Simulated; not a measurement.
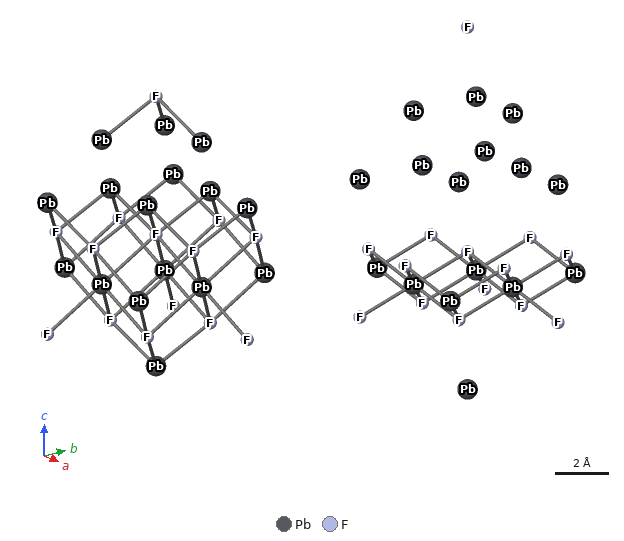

Two geometries of crystalline Pb₃F₂ (built on the tetradymite_166 type) (coarse preliminary run), drawn at one scale. One is the start of a relaxation, the other its converged end. Style: ball-and-stick. Shown: the atoms within 5.8 Å of the atom that moves most (axes of the conventional cell (3 times the calculation's cell)), slightly off an axis. Lengths and directions refer to the drawn axes.

Level of theory: DFT PBE, scalar-relativistic, plane waves, PAW. Settings: plane-wave cutoff 420 eV; k-point mesh 6 × 6 × 6; occupations gaussian; smearing width 0.1 eV; no spin polarisation; cell and atoms relaxed; force threshold 0.04 eV/Å; at most 70 steps.

> Which one is relaxed?

The right one is the relaxed one. Case: anti-tetradymite type (R-3m, No. 166). The largest moves relative to the cell, 1.07 Å, are those of F atoms. Largest moves by element: F 1.07 Å, Pb 0.15 Å. The drawn cell changes as follows: a = b 3.859 → 3.828 Å (−0.8 %), c 26.835 → 32.915 Å (+22.7 %); the volume changes by +20.7 %. Near-neighbour distances that change, for instance: F–Pb 2.705 → 3.810 Å, F–Pb 2.858 → 2.479 Å. The space group stays R-3m (No. 166). Over 11 accepted moves (14 points after the start) the energy falls by 265 meV per atom. The largest force component goes from 0.81 to 0.014 eV/Å. Pressure: 1.85 GPa at the start and 0.03 GPa at the end. The SCF was repeated 3 times at an unchanged geometry on a basis and grid sized afresh for the cell, which shifted the energy by 10.7 meV per atom at most.

Limits of the set-up: without a dispersion correction the spacing of layers or molecules that only dispersion holds together is unreliable.

Time and hardware: the PBE cell relaxation behind this (5 atoms in its input) took 2.4 min on one thread of Arm Neoverse V1, with a peak memory of 0.44 GiB. Command: `dft run input.yaml --threads 1 --pin off --max-ram 2560MiB --backend cpu --events-out ev --progress --plain --runs-dir out`. The host was shared, and the program was a development build.
